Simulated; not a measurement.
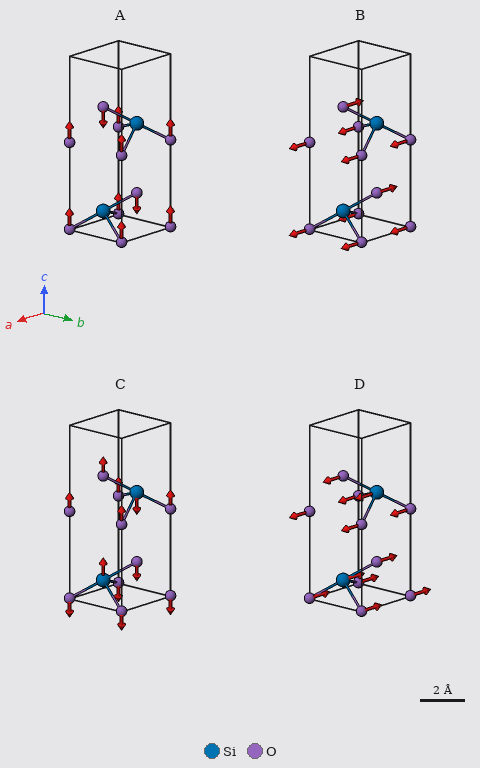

Four optical modes of a crystal of SiO2 (a generated structure) at the zone centre, in no order (one member of each degenerate set). The red arrows give the relative displacements of the atoms. Style: ball-and-stick. Shown: the cell of the calculation, from a free direction.

These are results of an electronic-structure code, DFT PBE+D3(BJ), scalar-relativistic, plane waves, PAW, not measurements. Settings: plane-wave cutoff 420 eV; k-point mesh 12 × 12 × 4; occupations fixed; no spin polarisation.

Frequencies are those without the non-analytic (LO–TO) term.

**Rank the modes by frequency, softest first.**

D (34 cm⁻¹), B (539 cm⁻¹), A (693 cm⁻¹), C (943 cm⁻¹). D, E₂: All motion is along a; whole layers move rigidly against one another; the kinetic energy is shared as O 53 %, Si 47 %. B, E₁: The Si atoms stay at rest; the O (2a) sublattice moves against the O (2b) sublattice, along a. A, A₁: The Si atoms stay at rest; the O (2a) sublattice moves against the O (2b) sublattice, along c. C, B₁: All motion is along c; atoms of one kind move against one another, with no net shift of any sublattice; the kinetic energy is shared as Si 53 %, O 47 %.

Time and hardware: the PBE+D3(BJ) phonon run behind this took 6.1 min of wall time on one thread of AMD EPYC 9R45 (Zen 5), with a peak memory of 1.2 GiB. The command was `dft run input.yaml --threads 1 --pin off --max-ram 2560MiB --backend cpu --events-out ev --progress --plain --runs-dir out`. The host was shared with other jobs. The program was a development build.
